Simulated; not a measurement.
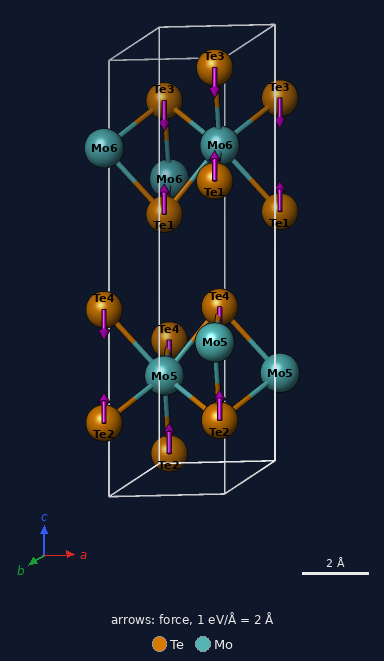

Starting geometry of a crystal of Te2Mo (a generated structure, set up in P6_3/mmc) with the computed forces as purple arrows. Style: ball-and-stick. Shown: the cell of the calculation, from a free direction.

Theory: DFT, PBE, plane-wave PAW, default files, scalar-relativistic. Settings: plane-wave cutoff 420 eV; k-point mesh 14 × 14 × 3; occupations fermi dirac; smearing width 0.02 eV; no spin polarisation; atoms relaxed in a fixed cell; force threshold 0.02 eV/Å; at most 60 steps.

**Is this structure relaxed? If not, where do the atoms go?**

It isn't relaxed: the largest force vector, on Te atoms, is 0.50 eV/Å. The atoms end up moving mostly along the starting forces (cosine between the two patterns 1.00). After 2 accepted moves (3 points after the start) the energy has fallen by 6.6 meV per atom. The largest force component goes from 0.5 to 0.0034 eV/Å. The line search rejected the trial step at point 1 of the run, counted from 0. The largest moves, 0.039 Å, are those of Te1, Te2, Te3 and Te4. Te2 goes along +c. Mo stays in place. The cell doesn't change. Some distances before and after: Te1–Mo6 2.760 → 2.734 Å. The space group stays P6_3/mmc (No. 194).

The run behind this (6 atoms in its input) took 42 s of wall time on one thread of Intel Xeon 6975P-C (Granite Rapids), with a peak memory of 0.67 GiB. Command: `dft run input.yaml --threads 1 --pin off --max-ram 3072MiB --backend cpu --events-out ev --progress --plain --runs-dir out`. The host was shared, so the time is rough. The program was a development build.
